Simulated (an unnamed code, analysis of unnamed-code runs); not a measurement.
# Monovacancy in Tl: vacancy formation, PBE

How near does this set-up come to the measured vacancy formation? Subject: monovacancy in Tl. Set-up: PBE, 64-site cell, PBE lattice, 420 eV, k: 2x2x2 Gamma-centred. The model is a cell of 64 host atoms with 1 Tl taken out. The formation energy is the energy of the cell with the vacancy less that of the same number of atoms in the perfect cell. This set-up takes another sampling or smearing than the usual one for this cell.

What was measured. Vacancy formation energy: 0.46 eV, by a method that the citing table doesn't name (quoted in “Determination of the parameters of Heine and Abarenkov model potential in hcp crystals”, 2019, Arunoday Ghorai and Amitava Ghorai, 2019 (year inferred), quoting earlier work (1991)). The calculation is set beside it at the end.

Main program and level: unnamed code; plane-wave PAW DFT, PBE; relaxation of all atoms of a defect supercell.

**1. The structure**

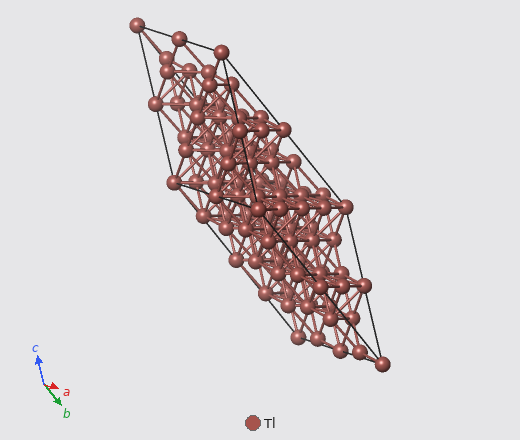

The cell as given, slightly off an axis (thallium brown). Some periodic images of atoms are drawn too.

The cell holds 63 atoms: 63 Tl. Cell: a = 16.751 Å, b = 16.751 Å, c = 13.253 Å, α = 123.7°, β = 123.7°, γ = 97.0°. It derives from Tl (space group P6_3/mmc). Nearest the centre at fractional (0.479, 0.646, 0.500): Tl63 at 3.47 Å, Tl8 at 3.47 Å, Tl52 at 3.47 Å, Tl60 at 3.47 Å, Tl30 at 3.47 Å, Tl61 at 3.47 Å, Tl4 at 3.62 Å, Tl56 at 3.62 Å.

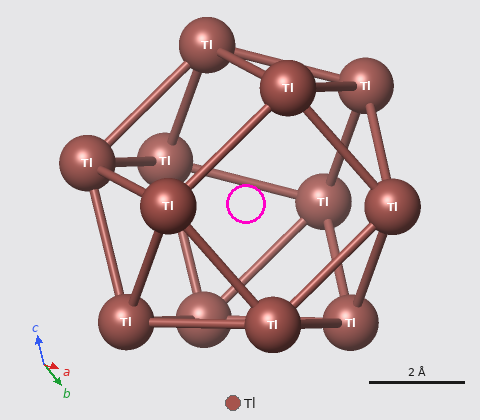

The atoms within 5 Å of the centre. A ring marks the centre wherever it is empty.

The host's primitive cell comes from a first run (plane-wave PAW DFT, PBE; relaxation of the host's cell and atoms): vectors of 3.622, 3.622 and 5.549 Å. That is 31.52 Å³ an atom, 10.3 % over the diffraction cell's volume. The supercell is built on it.

**2. Relaxation, charge 0**

Every later number rests on the structure around the defect, so the atoms are relaxed at the host's lattice first.

relax/input.yaml reads:

```yaml
relax:
  f_tol: 0.02
  max_steps: 80
  escape_saddle: false
crystal:
  lattice:
    - [-10.86621111, 6.27360991, 11.0980028]
    - [10.86621111, -6.27360991, 11.0980028]
    - [3.62207037, 6.27360991, -11.0980028]
  atoms:
    - { symbol: Tl, position: [0.229166667, 0.145833333, 0.25] }
    - { symbol: Tl, position: [0.229166667, 0.395833333, 0.0] }
    - { symbol: Tl, position: [0.479166667, 0.145833333, 0.0] }
    - { symbol: Tl, position: [0.479166667, 0.395833333, 0.25] }
    - { symbol: Tl, position: [0.020833333, 0.104166667, 0.25] }
    - { symbol: Tl, position: [0.020833333, 0.354166667, 0.0] }
    - { symbol: Tl, position: [0.270833333, 0.104166667, 0.0] }
    - { symbol: Tl, position: [0.270833333, 0.354166667, 0.25] }
    - { symbol: Tl, position: [0.229166667, 0.145833333, 0.75] }
    - { symbol: Tl, position: [0.229166667, 0.395833333, 0.5] }
    - { symbol: Tl, position: [0.479166667, 0.145833333, 0.5] }
    - { symbol: Tl, position: [0.479166667, 0.395833333, 0.75] }
    - { symbol: Tl, position: [0.020833333, 0.104166667, 0.75] }
    - { symbol: Tl, position: [0.020833333, 0.354166667, 0.5] }
    - { symbol: Tl, position: [0.270833333, 0.104166667, 0.5] }
    - { symbol: Tl, position: [0.270833333, 0.354166667, 0.75] }
    - { symbol: Tl, position: [0.229166667, 0.645833333, 0.25] }
    - { symbol: Tl, position: [0.229166667, 0.895833333, 0.0] }
    - { symbol: Tl, position: [0.479166667, 0.645833333, 0.0] }
    - { symbol: Tl, position: [0.479166667, 0.895833333, 0.25] }
    - { symbol: Tl, position: [0.020833333, 0.604166667, 0.25] }
    - { symbol: Tl, position: [0.020833333, 0.854166667, 0.0] }
    - { symbol: Tl, position: [0.270833333, 0.604166667, 0.0] }
    - { symbol: Tl, position: [0.270833333, 0.854166667, 0.25] }
    - { symbol: Tl, position: [0.229166667, 0.645833333, 0.75] }
    - { symbol: Tl, position: [0.229166667, 0.895833333, 0.5] }
    - { symbol: Tl, position: [0.479166667, 0.895833333, 0.75] }
    - { symbol: Tl, position: [0.020833333, 0.604166667, 0.75] }
    - { symbol: Tl, position: [0.020833333, 0.854166667, 0.5] }
    - { symbol: Tl, position: [0.270833333, 0.604166667, 0.5] }
    - { symbol: Tl, position: [0.270833333, 0.854166667, 0.75] }
    - { symbol: Tl, position: [0.729166667, 0.145833333, 0.25] }
    - { symbol: Tl, position: [0.729166667, 0.395833333, 0.0] }
    - { symbol: Tl, position: [0.979166667, 0.145833333, 0.0] }
    - { symbol: Tl, position: [0.979166667, 0.395833333, 0.25] }
    - { symbol: Tl, position: [0.520833333, 0.104166667, 0.25] }
    - { symbol: Tl, position: [0.520833333, 0.354166667, 0.0] }
    - { symbol: Tl, position: [0.770833333, 0.104166667, 0.0] }
    - { symbol: Tl, position: [0.770833333, 0.354166667, 0.25] }
    - { symbol: Tl, position: [0.729166667, 0.145833333, 0.75] }
    - { symbol: Tl, position: [0.729166667, 0.395833333, 0.5] }
    - { symbol: Tl, position: [0.979166667, 0.145833333, 0.5] }
    - { symbol: Tl, position: [0.979166667, 0.395833333, 0.75] }
    - { symbol: Tl, position: [0.520833333, 0.104166667, 0.75] }
    - { symbol: Tl, position: [0.520833333, 0.354166667, 0.5] }
    - { symbol: Tl, position: [0.770833333, 0.104166667, 0.5] }
    - { symbol: Tl, position: [0.770833333, 0.354166667, 0.75] }
    - { symbol: Tl, position: [0.729166667, 0.645833333, 0.25] }
    - { symbol: Tl, position: [0.729166667, 0.895833333, 0.0] }
    - { symbol: Tl, position: [0.979166667, 0.645833333, 0.0] }
    - { symbol: Tl, position: [0.979166667, 0.895833333, 0.25] }
    - { symbol: Tl, position: [0.520833333, 0.604166667, 0.25] }
    - { symbol: Tl, position: [0.520833333, 0.854166667, 0.0] }
    - { symbol: Tl, position: [0.770833333, 0.604166667, 0.0] }
    - { symbol: Tl, position: [0.770833333, 0.854166667, 0.25] }
    - { symbol: Tl, position: [0.729166667, 0.645833333, 0.75] }
    - { symbol: Tl, position: [0.729166667, 0.895833333, 0.5] }
    - { symbol: Tl, position: [0.979166667, 0.645833333, 0.5] }
    - { symbol: Tl, position: [0.979166667, 0.895833333, 0.75] }
    - { symbol: Tl, position: [0.520833333, 0.604166667, 0.75] }
    - { symbol: Tl, position: [0.520833333, 0.854166667, 0.5] }
    - { symbol: Tl, position: [0.770833333, 0.604166667, 0.5] }
    - { symbol: Tl, position: [0.770833333, 0.854166667, 0.75] }
basis:
  ecutwfc: 420
  xc_grid: 2
hamiltonian:
  xc: pbe
kpoints:
  mp_grid: { grid: [2, 2, 2] }
scf:
  occupations: { method: methfessel_paxton, width: 0.1 }
  max_iter: 120
output:
  forces: true
checkpoint:
  write: "../relax.run"
  compress: false
  write_wavefunctions: true
  write_every: 100000
```

On the command line:

```console
$ dft run input.yaml --threads 4 --pin off --max-ram 7536MiB --backend cpu --events-out ev --progress --plain --runs-dir out
```

Numbers of over 12 decimals in the logs are rounded to 6 here.

What it wrote:

```text
[... repeated set-up lines and file paths are left out, and long positions are rounded to six places ...]
Engine: dft, aarch64-unknown-linux-gnu
Pseudopotentials: kind: paw
Pseudopotential: Tl, paw, valence charge 13, recommended cutoff 420 eV (normal), Tl.paw
Functional definition: PBE
  parameter kappa = 0.804
  parameter beta = 0.066725
  exchange = pbe_x(kappa = kappa, mu = beta*pi^2/3)
  correlation = pbe_c(beta = beta)
Crystal: 63 atoms, lattice volume = 2017.480 Å³
Basis set: ecut = 420 eV, 39325 PW (Γ), exchange–correlation on 240×240×180 points (8 copies of the dense FFT grid, shifted against one another)
Bands: 492, of which v1, the nominal top of the filled ones, is band 410 counted from 1 (409 counted from 0)
Symmetry: 4 space group operations
Space group: Fmm2 (ITA 42), of the structure as read, at distance tolerance 1.3e-4 Å
k-points: 5 of 8
Non-local potential: Tl, projectors of the file, l = 0: 2, l = 1: 2, l = 2: 2, l = 3: 1
PAW form: soft (Blöchl's): semilocal exchange-correlation on the pseudo side does not see the compensation charge
PAW one-centre angular grid: Tl, 590 points (default); XC on 64 Gauss nodes
Initial density: superposition of atomic densities (neutral atoms: chi_scale 0, normalization atom), corrected by the library's trained network
Initial wavefunctions: pseudopotential atomic-orbital guess
Functional: x = pbe(κ = 0.804, μ = 0.219515), c = pbe(β = 0.066725)
SCF iter   1: F=—  HF=-720980.850793 eV  |F-HF|=—  |Δ(HF+E_count)|=         —  Δρ=8.02e-4  dr2=4.62e-2  ethr=1.77e-3  ⟨swp⟩=6.0  Hψ=8747  notcnv=0
preconditioner: auto → Kerker (q_TF=auto, 2.348 Å⁻¹)  [metal: Δε(μ)=0.028 eV  Ē_g=12.098 eV  σ=0.100 eV  W_gap=0.23  n_scr=452 (ndim 8)  ℏωp=23.7 eV  f_vac=0.008  D(μ)=38.09/eV (n_scr^D=220)]
SCF iter   2: F=—  HF=-720980.760147 eV  |F-HF|=—  |Δ(HF+E_count)|=   9.06e-2  S|Δr|=    0.00e0  Δρ=4.86e-4  dr2=2.11e-2  ethr=5.64e-6  ⟨swp⟩=2.2  Hψ=4224  notcnv=0  defer=1
SCF iter   3: F=—  HF=-720980.760095 eV  |F-HF|=—  |Δ(HF+E_count)|=   5.21e-5  S|Δr|=    0.00e0  Δρ=2.15e-4  dr2=2.33e-3  ethr=2.57e-6  ⟨swp⟩=2.0  Hψ=2423  notcnv=0  defer=1
SCF iter   4: F=—  HF=-720980.759654 eV  |F-HF|=—  |Δ(HF+E_count)|=   4.41e-4  S|Δr|=    0.00e0  Δρ=8.01e-5  dr2=2.55e-4  ethr=2.85e-7  ⟨swp⟩=3.0  Hψ=4540  notcnv=0  defer=1
SCF iter   5: F=—  HF=-720980.759685 eV  |F-HF|=—  |Δ(HF+E_count)|=   3.09e-5  S|Δr|=    0.00e0  Δρ=3.41e-5  dr2=4.45e-5  ethr=3.11e-8  ⟨swp⟩=2.0  Hψ=4197  notcnv=0  defer=1
SCF iter   6: F=—  HF=-720980.759688 eV  |F-HF|=—  |Δ(HF+E_count)|=   3.10e-6  S|Δr|=    0.00e0  Δρ=1.20e-5  dr2=1.17e-5  ethr=1.22e-9  ⟨swp⟩=4.0  Hψ=6670  notcnv=0
SCF iter   7: F=-720980.759692 eV  HF=-720980.759693 eV  |F-HF|=6.34e-7  |Δ(HF+E_count)|=   4.98e-6  S|Δr|=    0.00e0  Δρ=8.55e-6  dr2=4.15e-6  ethr=1.22e-9  ⟨swp⟩=3.8  Hψ=6595  notcnv=0
SCF 1 converged in 7 iterations: F = -720980.759692 eV  dr2 = 4.15e-6
  greatest PAW one-centre occupation: 0.963 electrons in one spin orbital (limit 2), on the Tl atom at site 1 (counted from 0), in its partial waves of l = 2
relax step   1: F+E_penalty+E_count = -720980.75969206 eV  Δ(F+E_penalty+E_count) = +0.000e0 eV  max|allowed force component| = 9.142e-2 eV/Å  Δτ_max = 0.0000 Å  (7 SCF iters, dr2 threshold 1.00e-5 eV, accepted)
[... the SCF cycles and remarks between the steps are left out from here to the last step ...]
relax step   2: F+E_penalty+E_count = -720980.79295261 eV  Δ(F+E_penalty+E_count) = -3.326e-2 eV  max|allowed force component| = 4.832e-2 eV/Å  Δτ_max = 0.0348 Å  (7 SCF iters, dr2 threshold 5.22e-7 eV, accepted)
SCF iter   1: F=—  HF=-720980.816817 eV  |F-HF|=—  |Δ(HF+E_count)|=         —  Δρ=5.56e-4  dr2=1.42e-2  ethr=1.91e-5  ⟨swp⟩=6.0  Hψ=7263  notcnv=0  defer=266
SCF iter   2: F=—  HF=-720980.815975 eV  |F-HF|=—  |Δ(HF+E_count)|=   8.42e-4  S|Δr|=    0.00e0  Δρ=3.38e-4  dr2=8.60e-3  ethr=1.73e-6  ⟨swp⟩=1.0  Hψ=2830  notcnv=0  defer=266
SCF iter   3: F=—  HF=-720980.815160 eV  |F-HF|=—  |Δ(HF+E_count)|=   8.15e-4  S|Δr|=    0.00e0  Δρ=6.40e-5  dr2=2.89e-4  ethr=1.05e-6  ⟨swp⟩=2.0  Hψ=2340  notcnv=0  defer=266
SCF iter   4: F=—  HF=-720980.815159 eV  |F-HF|=—  |Δ(HF+E_count)|=   1.38e-6  S|Δr|=    0.00e0  Δρ=2.20e-5  dr2=9.28e-5  ethr=3.52e-8  ⟨swp⟩=2.0  Hψ=2364  notcnv=0  defer=266
SCF iter   5: F=—  HF=-720980.813550 eV  |F-HF|=—  |Δ(HF+E_count)|=   1.61e-3  S|Δr|=    0.00e0  Δρ=8.89e-6  dr2=1.03e-5  ethr=1.13e-8  ⟨swp⟩=2.0  Hψ=2549  notcnv=0  defer=266
SCF iter   6: F=—  HF=-720980.813551 eV  |F-HF|=—  |Δ(HF+E_count)|=   3.29e-7  S|Δr|=    0.00e0  Δρ=5.07e-6  dr2=3.71e-6  ethr=1.26e-9  ⟨swp⟩=2.0  Hψ=2478  notcnv=0  defer=266
SCF iter   7: F=—  HF=-720980.813551 eV  |F-HF|=—  |Δ(HF+E_count)|=   7.30e-7  S|Δr|=    0.00e0  Δρ=2.63e-6  dr2=6.60e-7  ethr=4.53e-10  ⟨swp⟩=2.0  Hψ=2620  notcnv=0  defer=266
SCF iter   8: F=-720980.813552 eV  HF=-720980.813552 eV  |F-HF|=6.73e-8  |Δ(HF+E_count)|=   3.81e-7  S|Δr|=    0.00e0  Δρ=1.18e-6  dr2=8.13e-8  ethr=1.22e-11  ⟨swp⟩=2.8  Hψ=7209  notcnv=0
SCF 3 converged in 8 iterations: F = -720980.813552 eV  dr2 = 8.13e-8
relax step   3: F+E_penalty+E_count = -720980.81355190 eV  Δ(F+E_penalty+E_count) = -2.060e-2 eV  max|allowed force component| = 1.475e-2 eV/Å  Δτ_max = 0.0633 Å  (8 SCF iters, accepted)
NSCF: frozen V_eff on 5 k-points
the band table was solved once a step of the walk had ended and its energy, with any forces and stress, was formed, with the checks that follow a solve (7972 applications of the Hamiltonian). They found nothing against the state; [...]
SCF converged after 8 iterations
Stability not checked: this state was not tested for a lower state beside it, because cold or Methfessel-Paxton smearing, or corrected tetrahedra, fill the levels in a way that the test cannot read (fill_not_monotonic; see scf.lower_state_search)
Free energy (F): -720980.813552 eV
Harris-Foulkes:  -720980.813552 eV  (|F-HF|=6.73e-8)
Internal energy: -720980.814904 eV  (E = F + TS)
E sigma→0 (E₀):  -720980.813890 eV
Entropy (-TS):   0.001352 eV (0.021 meV/atom)
Fermi energy:    8.983471 eV
Step filling:    the computed levels leave a gap of 0.0090 eV = 0.1 smearing widths at the electron count; against every level under it full and every level over it empty, smearing changes F+E_penalty+E_count by +8.001 meV and its σ→0 estimate by +7.663 meV
--- Per-component energies (eV) ---
  E_band       = -667.880321
  E_kinetic    = 20975.842072
  E_local      = -60009.164089  (includes V_loc(G=0)·N_el)
  E_nonlocal   = 19978.962021
  E_hartree    = 22239.461089
  E_xc         = -14519.831646
  E_vxc        = -8930.618831  (∫ρ·V_xc dr)
  E_paw        = -640328.041033  (= ΣΔE_a)
  E_vpaw       = -17161.842755  (= ΣTr[D̂ρ^β])
  E_aug_tail   = 0.002108  (compensation charges beyond the density's cutoff)
  E_ewald      = -69318.045425
  E_smearing   = 0.001352  (= −TS)
  E_closure    = -0.000000  (closes the sum)
  Σ components = -720980.813552   (vs F -720980.813552, Δ=0.00e0)
--- Forces (eV/Å), atoms counted from 1 ---
  atom   1  Tl     0.01076860     0.00461822    -0.00384056
  atom   2  Tl     0.00233979    -0.00804451    -0.00000000
  [... 1 atom left out ...]
  atom   4  Tl    -0.00657110     0.00541537    -0.00000000
  [... 3 atoms left out ...]
  atom   8  Tl    -0.00521515    -0.00532120     0.00114312
  [... 21 atoms left out ...]
  atom  30  Tl     0.01032611    -0.00596178    -0.00080013
  [... 18 atoms left out ...]
  atom  49  Tl     0.00813665     0.00199594     0.00000000
  [... 2 atoms left out ...]
  atom  52  Tl    -0.00521515    -0.00532120    -0.00114312
  [... 3 atoms left out ...]
  atom  56  Tl    -0.00797539     0.00298305    -0.00000000
  [... 3 atoms left out ...]
  atom  60  Tl     0.00200072     0.00717705     0.00114312
  atom  61  Tl     0.01032611    -0.00596178     0.00080013
  [... 1 atom left out ...]
  atom  63  Tl     0.00200072     0.00717705    -0.00114312
  max |Σ_I F_I| component: 4.65e-6 eV/Å
--- Band table (eV; the first three rows and the last of 5) ---
  k-point 0: bands = ["-2.8494", "-2.8472", "-2.8464", "-2.7795", [... 484 left out ...] "13.0157", "13.0257", "13.3266", "13.3478"]
  k-point 1: bands = ["-2.8079", "-2.8059", "-2.8045", "-2.7996", [... 484 left out ...] "13.1710", "13.3148", "13.3598", "13.5520"]
  [... further k-points left out ...]
--- Relaxed structure (3 steps of the walk, 3 accepted, 0 SCFs on fresh bases) ---
  F+E_penalty+E_count = -720980.81355190 eV   max|allowed force component| = 1.475e-2 eV/Å
  atoms:
    - { symbol: Tl, position: [0.231053, 0.148135, 0.251482] }
    - { symbol: Tl, position: [0.233872, 0.398409, 0.007281] }
    [... 1 atom left out ...]
    - { symbol: Tl, position: [0.476906, 0.394713, 0.246619] }
    [... 3 atoms left out ...]
    - { symbol: Tl, position: [0.277155, 0.362772, 0.258757] }
    [... 21 atoms left out ...]
    - { symbol: Tl, position: [0.275857, 0.604669, 0.5] }
    [... 18 atoms left out ...]
    - { symbol: Tl, position: [0.726591, 0.891128, -0.007281] }
    [... 2 atoms left out ...]
    - { symbol: Tl, position: [0.520985, 0.606602, 0.258757] }
    [... 3 atoms left out ...]
    - { symbol: Tl, position: [0.730287, 0.648094, 0.753381] }
    [... 3 atoms left out ...]
    - { symbol: Tl, position: [0.518398, 0.604015, 0.741243] }
    - { symbol: Tl, position: [0.520331, 0.849143, 0.500000] }
    [... 1 atom left out ...]
    - { symbol: Tl, position: [0.762228, 0.847845, 0.741243] }
```

Elapsed: 5.8 min, on 4 threads of Arm Neoverse V2, shared host; peak memory 6.9 GiB; 22 min of CPU time.

(Part 1 of 2 ends here.)

[Logs are printed without paths, hosts, clocks, repeated set-up lines and the standing remarks that a program may print on its own settings, such as how far it seeks lower states.]

[Hosts, paths, dates, database ids (printed as entryN), source tags and the programs' standing remarks are cut or masked in the printed files.]

[For some hosts the program warned that the k-mesh of the response run may be too coarse for force constants and the static dielectric constant; such warnings are not shown here.]
